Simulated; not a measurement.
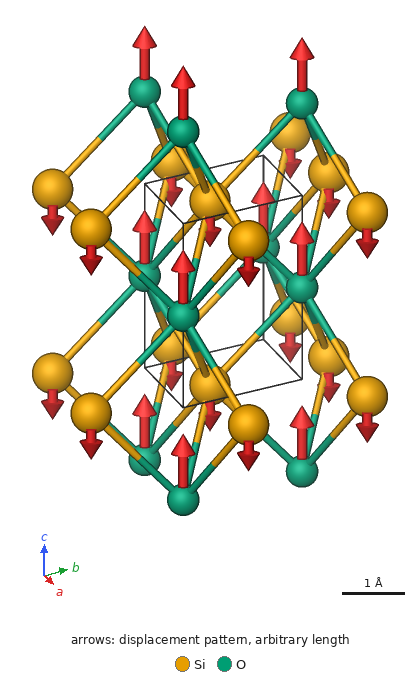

One vibrational mode of crystalline SiO (a generated structure) at the zone centre. The red arrows give the relative displacements of the atoms. A ball-and-stick model of the cell of the calculation, seen slightly off an axis.

Theory: DFT PBEsol, scalar-relativistic, plane waves, PAW. Set-up: plane-wave cutoff 420 eV; k-point mesh 18 × 18 × 16; occupations fermi dirac; smearing width 0.15 eV; no spin polarisation.

The frequencies depend somewhat on the k-mesh and the smearing.

What mode is this, and where does it lie in the spectrum?

This is the A₂″ mode at 501i cm⁻¹, the lowest optical level, infrared-active by symmetry. The O sublattice moves against the Si sublattice, along c; the kinetic energy is shared as O 64 %, Si 36 %. In this calculation the crystal has no gap, so free carriers would screen its infrared response. The frequency is imaginary, so the structure is unstable against this distortion. Freezing in the drawn pattern lowers the space group from P-6m2 to P3m1 (No. 156).

Time and hardware: the PBEsol phonon run behind this took 10 min (wall time) on 2 threads of Intel Xeon 6975P-C (Granite Rapids), with a peak memory of 2.4 GiB. The host was shared with other jobs. The program was a development build.
